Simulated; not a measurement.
## Mending a single-point calculation on KNbO₃

System: KNbO₃ (5 atoms in the cell).
Method of run 1: DFT, PBE, plane waves, PAW.

Text and figures count atoms from 1; the logs count them from 0 in places.

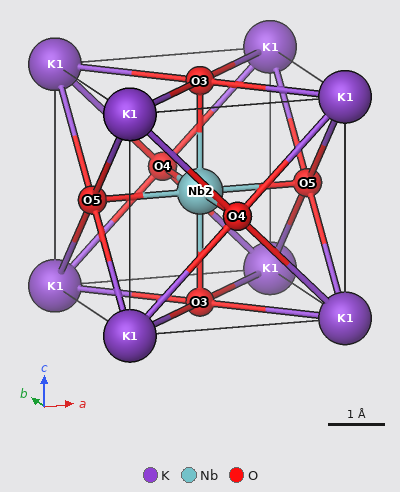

Figure 1. The structure as given in the input (ball-and-stick view of the cell of the calculation, seen slightly off an axis; atoms are numbered from 1 in the order of the input).

**Input, run 1**
```yaml
crystal:
  lattice:
    - [4.0927, 0.0, 0.0]
    - [0.0, 4.0927, 0.0]
    - [0.0, 0.0, 4.0927]
  atoms:
    - { symbol: K, position: [0.0, 0.0, 0.0] }
    - { symbol: Nb, position: [0.5, 0.5, 0.5] }
    - { symbol: O, position: [0.5, 0.5, 0.0] }
    - { symbol: O, position: [0.5, 0.0, 0.5] }
    - { symbol: O, position: [0.0, 0.5, 0.5] }
basis:
  ecutwfc: 420
kpoints:
  mp_grid: { grid: [8, 8, 8] }
  KSPACING: 60
hamiltonian:
  xc: pbe
scf:
  occupations: { method: gaussian, width: 0.02 }
  max_iter: 75
output:
  forces: true
  eigenvalues: true
  stress: true
```

Launched with:
```bash
dft run input.yaml --threads 1 --pin off --max-ram 1228MiB --backend cpu --events-out ev --progress --plain --runs-dir out
```

Hardware: 1 CPU thread, shared host.

**Output (run 1)**
```
Error: YAML parse error: error: line 16 column 3: unknown field `KSPACING`, expected one of mp_grid, list, band_path, initial_grid, further_shifts
  --> <input>:16:3
   |
14 | kpoints:
15 |   mp_grid: { grid: [8, 8, 8] }
16 |   KSPACING: 60
   |   ^ unknown field `KSPACING`, expected one of mp_grid, list, band_path, initial_grid, further_shifts
17 | hamiltonian:
18 |   xc: pbe
   |
```

Question: What went wrong, and how is the input to be mended?

Answer: A setting was made wrong on purpose: a keyword of another program (`kpoints.KSPACING`). The program refused the input: “YAML parse error: error: line 16 column 3: unknown field `KSPACING`, expected one of mp_grid, list, band_path, initial_grid, further_shifts --> <input>:16:3 | 14 | kpoints: 15 | mp_grid: { grid: [8, 8, 8] } 16 | KSPACING: 60 | ^ unknown field `KSPACING`, expected one of mp_grid, list, band_path, initial_grid, …”

A run of the same system that converges differs from this input as follows (lines with − go, lines with + come):
```diff
-  KSPACING: 60
-  max_iter: 75
```

**Output, shortened to warnings, some set-up lines, iterations and results (run 2)**
```
Basis set: ecut = 420 eV, 1357 PW (Γ), exchange–correlation on 60×60×60 points (8 copies of the dense FFT grid, shifted against one another)
Symmetry: 48 space group operations
k-points: 35 of 512
Initial density: superposition of atomic densities (neutral atoms: chi_scale 0, normalization atom), corrected by the library's trained network
[...]
SCF iter   1: F=—  HF=-7797.444037 eV  |F-HF|=—  |Δ(HF+E_count)|=         —  Δρ=1.24e-3  dr2=2.99e-4  ethr=1.77e-3  ⟨swp⟩=6.4  Hψ=4258  notcnv=0
SCF iter   2: F=—  HF=-7797.444325 eV  |F-HF|=—  |Δ(HF+E_count)|=   2.88e-4  Δρ=6.40e-4  dr2=1.00e-4  ethr=7.47e-7  ⟨swp⟩=2.1  Hψ=1940  notcnv=0  defer=3
SCF iter   3: F=—  HF=-7797.444398 eV  |F-HF|=—  |Δ(HF+E_count)|=   7.40e-5  Δρ=3.02e-4  dr2=7.22e-5  ethr=2.51e-7  ⟨swp⟩=2.0  Hψ=1481  notcnv=0  defer=3
SCF iter   4: F=—  HF=-7797.444411 eV  |F-HF|=—  |Δ(HF+E_count)|=   1.23e-5  Δρ=7.22e-5  dr2=4.14e-6  ethr=1.80e-7  ⟨swp⟩=2.2  Hψ=1033  notcnv=0  defer=3
SCF iter   5: F=—  HF=-7797.444411 eV  |F-HF|=—  |Δ(HF+E_count)|=   4.70e-7  Δρ=4.84e-5  dr2=2.23e-6  ethr=1.03e-8  ⟨swp⟩=2.0  Hψ=1444  notcnv=0  defer=4
SCF iter   6: F=—  HF=-7797.444411 eV  |F-HF|=—  |Δ(HF+E_count)|=   2.01e-7  Δρ=2.92e-5  dr2=8.24e-7  ethr=5.57e-9  ⟨swp⟩=1.0  Hψ=840  notcnv=0  defer=4
SCF iter   7: F=—  HF=-7797.444411 eV  |F-HF|=—  |Δ(HF+E_count)|=   1.34e-7  Δρ=1.11e-5  dr2=1.18e-7  ethr=2.06e-9  ⟨swp⟩=1.4  Hψ=857  notcnv=0  defer=4
SCF iter   8: F=-7797.444411 eV  HF=-7797.444411 eV  |F-HF|=2.03e-9  |Δ(HF+E_count)|=   2.34e-8  Δρ=1.57e-6  dr2=2.41e-9  ethr=2.50e-10  ⟨swp⟩=7.1  Hψ=3122  notcnv=0
SCF 1 converged in 8 iterations: F = -7797.444411 eV  dr2 = 2.41e-9
SCF converged after 8 iterations
Free energy (F): -7797.444411 eV
Harris-Foulkes:  -7797.444411 eV  (|F-HF|=2.03e-9)
Internal energy: -7797.444411 eV  (E = F + TS)
E sigma→0 (E₀):  -7797.444411 eV
Fermi energy:    8.232660 eV
--- Per-component energies (eV) ---
  E_band       = -256.578057
  E_kinetic    = 1167.537312
  E_local      = -2459.806355  (includes V_loc(G=0)·N_el)
  E_nonlocal   = 269.710601
  E_hartree    = 832.720600
  E_xc         = -531.781856
  E_vxc        = -659.741362  (∫ρ·V_xc dr)
  E_paw        = -4326.463693  (= ΣΔE_a)
  E_vpaw       = -239.727118  (= ΣTr[D̂ρ^β])
  E_aug_tail   = 0.007339  (compensation charges beyond the density's cutoff)
  E_ewald      = -2749.368358
  E_smearing   = -0.000000  (= −TS)
  E_closure    = -0.000000  (closes the sum)
  Σ components = -7797.444411   (vs F -7797.444411, Δ=0.00e0)
--- Forces (eV/Å), atoms counted from 1 ---
  atom   1  K     -0.00000000     0.00000000    -0.00000000
  atom   2  Nb     0.00000000    -0.00000000     0.00000000
  atom   3  O      0.00000000     0.00000000     0.00000000
  atom   4  O      0.00000000    -0.00000000    -0.00000000
  atom   5  O      0.00000000     0.00000000     0.00000000
  max |Σ_I F_I| component: 9.82e-29 eV/Å
--- Stress (GPa, compression-positive) ---
       -7.704494       0.000000       0.000000
        0.000000      -7.704494       0.000000
        0.000000       0.000000      -7.704494
  P = ⅓ Tr σ = -7.7045 GPa (-77.045 kbar)
```

**The two runs side by side**

```tsv
quantity	run 1	run 2
outcome	refused	converged
free energy per atom (eV)	–	−1559.4889
gap on the mesh (eV)	–	1.43
pressure (GPa)	–	−7.70
volume per atom (Å³)	–	13.71
largest force (eV/Å)	–	0.000
SCF iterations	–	8
irreducible k-points	–	35
plane waves at Γ	–	1357
```

Notes on run 2: The cell is under a tension of 7.7 GPa at this level, so it is not at its equilibrium volume.
